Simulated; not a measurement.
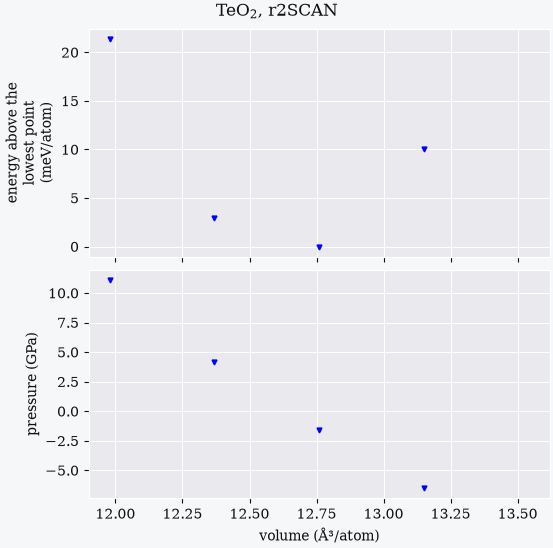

Plotted: energy above the lowest point and pressure against volume for TeO₂, space group Fm-3m (No. 225) (one of a set of cubic test structures, which need not be the stable phase).

Calculation (development build): equation of state of a cubic crystal from periodic Kohn-Sham density functional theory without spin, third-order Birch-Murnaghan fit to the free energies; pressure corrected for the finite basis. Level: r2SCAN.

structure type fluorite; atoms in cell 3; space group number 225; lattice centring face-centred primitive; k mesh 11×11×11; occupation method Fermi–Dirac; occupation width 0.1 eV; wave cutoff 1050 eV; datasets hand-made PAW; density tolerance 1e−09 eV; bands 18; density cutoff ratio 5; search for lower states default; xc grid level 2.

The point at volume 13.54 Å³/atom is left out of the plot. What does the calculation give there?

```tsv
volume (Å³/atom)	energy above the lowest point (meV/atom)	pressure (GPa)
13.54	31.0	-10.6
```

Keep in mind: cubic model structure, not the ambient form.
